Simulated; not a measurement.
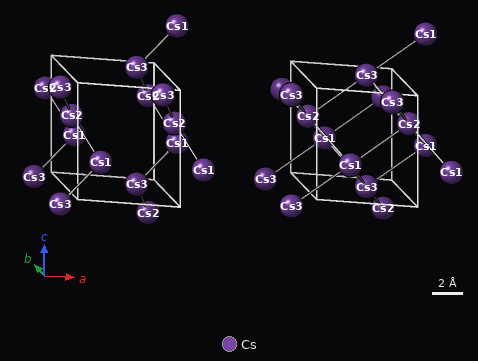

Two geometries of a crystal of Cs (built on the trigonal selenium_152 type) (coarse preliminary run), drawn at one scale. One is the start of a relaxation, the other its converged end. The picture is a ball-and-stick view of the cell of the calculation, seen slightly off an axis.

Method: DFT PBEsol, scalar-relativistic, plane waves, PAW. (plane-wave cutoff 420 eV; k-point mesh 3 × 3 × 2; occupations gaussian; smearing width 0.1 eV; no spin polarisation; cell and atoms relaxed; force threshold 0.04 eV/Å; at most 70 steps)

> Which geometry has the lower energy?

The right one is the relaxed one. Case: trigonal selenium type (P3_121, No. 152). The largest moves relative to the cell, 0.79 Å, are those of Cs1, Cs2 and Cs3. Cs1 goes along +a. The drawn cell changes as follows: a = b 7.265 → 7.140 Å (−1.7 %), c 8.242 → 7.860 Å (−4.6 %); the volume changes by −7.9 %. Some distances before and after: Cs1–Cs2 3.949 → 4.906 Å, Cs1–Cs2 (another image) 5.717 → 4.873 Å. Bond angles that change, for instance: Cs2–Cs1–Cs3 103.1° → 85.9°. The space group, which depends on the tolerance, stays P3_121 (No. 152). Over 5 accepted moves (6 points after the start) the energy falls by 0.600 eV per cell of the calculation. Largest force component: 0.58 eV/Å at the start, 0.0076 eV/Å at the end. The pressure goes from 0.16 to 0.00 GPa. The SCF was repeated once at an unchanged geometry on a basis and grid sized afresh for the cell, which shifted the energy by less than 0.05 meV per cell of the calculation at most. The run took roughly 24 core-seconds on a shared host.

Limits of the set-up: the k-point mesh may be coarse for a cell with partly filled bands.
